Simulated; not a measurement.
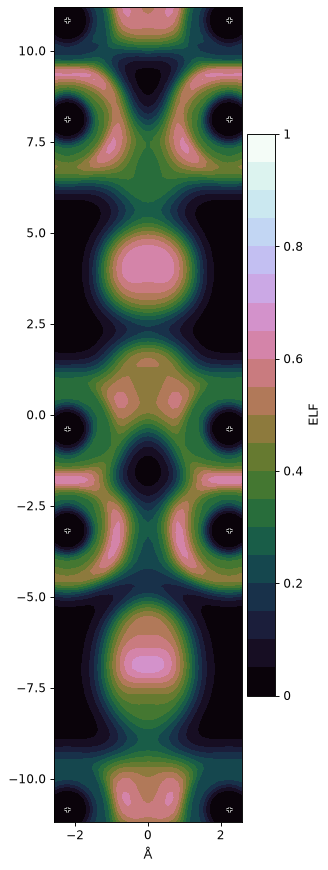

The ELF on a plane through atoms (crosses mark nuclei in the plane).

Level of theory: DFT, PBEsol, plane waves, PAW.

Candidates:
A. ZnGeAs2, a = 5.65 Å, b = 5.65 Å, c = 11.19 Å, α = 90.00°, β = 90.00°, γ = 90.00°. Space group I-42d; started from the II-IV-V2 ordering on zincblende lattice prototype, which need not be the ambient phase.
B. ZnSnSb2, a = 4.44 Å, b = 4.44 Å, c = 21.68 Å, α = 90.00°, β = 90.00°, γ = 120.00°. Space group R3m; started from the II-IV-V2 ordering on zincblende lattice prototype, which need not be the ambient phase.

**Which system is this?**

Candidate B: ZnSnSb2 on the (010) plane of the conventional cell, which holds Zn, Sn and Sb. Sn–Sb (2.80 Å): the ELF peaks at about 0.65 between the atoms. Zn–Sb (2.72 Å): the ELF peaks at about 0.60 between the atoms.

Timing: of two timed runs behind this (PBEsol relaxation; inputs of 4 to 8 atoms), the shorter took 55 s of wall time and the longer 57 s, on 2 to 4 threads of Arm Neoverse V1. The hosts were shared with other jobs. The program was a development build.
